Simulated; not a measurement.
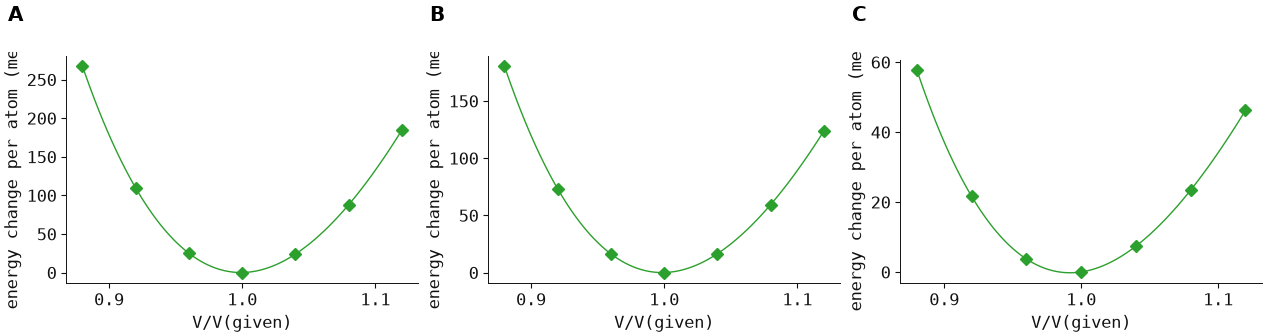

Each panel shows the energy change per atom against V/V(given) for one of these solids: Ga, Fm-3m (No. 225), 17.2 Å³/atom; Mn, P6/mmm (No. 191), 10.1 Å³/atom; W, P6_3/mmc (No. 194), 15.7 Å³/atom.

Method: plane-wave DFT, scalar-relativistic PAW made under PBE with cores redone for the functional, no dispersion; the given relaxed cell is scaled uniformly, energy at zero smearing counts from the unscaled cell, pressure at the given Fermi-Dirac smearing is positive in compression. Level: LDA, no spin polarisation.

Which panel belongs to which solid?

A is W (energy change per atom from 0 meV to 267 meV, V0 15.71 Å³/atom, B0 311 GPa); B is Mn (energy change per atom from 0 meV to 180 meV, V0 10.1 Å³/atom, B0 325 GPa); C is Ga (energy change per atom from 0.00 meV to 57.74 meV, V0 17.05 Å³/atom, B0 67 GPa).

For Mn, limits of the calculation: held non-magnetic: a magnetic state may lie lower.

Time and hardware: 21 timed runs behind this took 1.1 to 5 s of wall time each (median 1.9 s), on 2 threads of various Intel Xeon processors. The hosts were shared, so the times are rough. The program was a development build.
